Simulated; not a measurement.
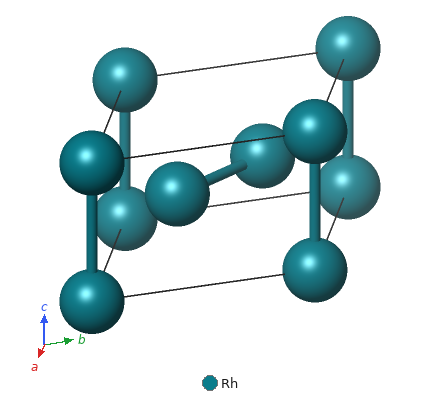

Rh (P6/mmm, No. 191): coordinates from a relaxation with the program, DFT, revPBE, plane waves (420 eV) with PAW, scalar-relativistic; the starting structure was generated, so it need not be a known form of this composition.

```xyz
3
Lattice="4.3582 0.0000 0.0000 -2.1791 3.7743 0.0000 0.0000 0.0000 2.6754" Properties=species:S:1:pos:R:3 pbc="T T T"
Rh    0.0000    0.0000    0.0000
Rh    0.0000    2.5162    1.3377
Rh    2.1791    1.2581    1.3377
```

**What will a Z-contrast image along [201] show? Simulation: incoherent imaging, intensity Z^1.6 per atom, probe width 0.92 Å, thin sample. Shot noise was added.**

The columns repeat on a centred rectangular net of 1.28 × 2.52 Å (plane group c2mm). All columns are alike (Rh). The shortest distance between visible columns is 1.28 Å in projection. Along the beam the structure repeats every 9.12 Å (by the cell; the image doesn't show it).

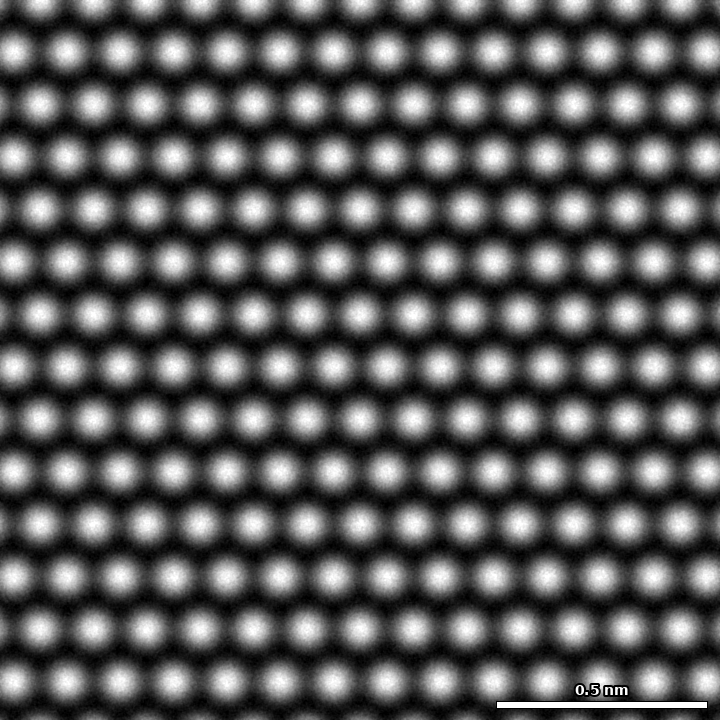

The simulated image.

Cost: the revPBE relaxation behind this (3 atoms in its input) needed 7 s on 2 threads of Intel Xeon 6975P-C (Granite Rapids). The host was shared, and the program was a development build.
